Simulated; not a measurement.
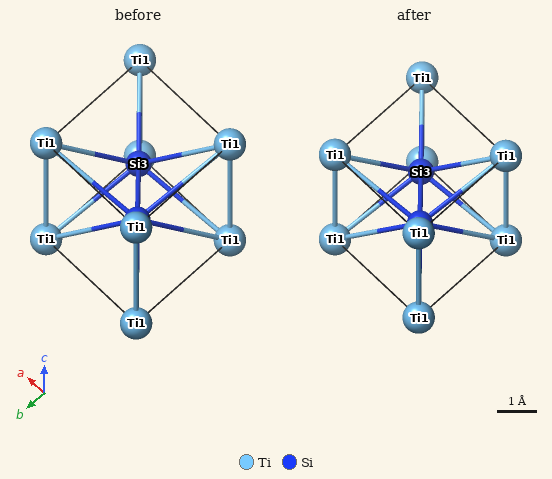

The structure of crystalline TiSi2 (a generated structure, set up in P6/mmm) (coarse preliminary run) before (left) and after (right) a relaxation, at one scale.

A ball-and-stick model of the cell of the calculation, seen from a free direction.

The calculation used DFT PBE, scalar-relativistic, plane waves, PAW. (plane-wave cutoff 420 eV; k-point mesh 6 × 6 × 6; occupations gaussian; smearing width 0.1 eV; no spin polarisation; cell and atoms relaxed; force threshold 0.04 eV/Å; at most 70 steps)

**Describe what moved and what it gained.**

The energy falls by 369 meV per atom in 4 accepted moves (5 points after the start). All forces vanish by symmetry, so only the cell relaxes. The pressure goes from −18.66 to −0.05 GPa. The SCF was repeated once at an unchanged geometry on a basis and grid sized afresh for the cell, which shifted the energy by 0.5 meV per atom at most. No atom moves by more than 0.005 Å relative to the cell. The volume changes by −23.9 %, with a = b 4.723 → 4.393 Å (−7.0 %), c 2.895 → 2.547 Å (−12.0 %). Near-neighbour distances that change, for instance: Ti–Ti 2.895 → 2.547 Å, Si–Si 2.895 → 2.547 Å, Si–Ti 3.088 → 2.838 Å, Si–Si 2.727 → 2.536 Å. The space group stays P6/mmm (No. 191). The run took 11 s on 1 thread of Arm Neoverse V1 (shared host), peak memory 0.33 GiB.
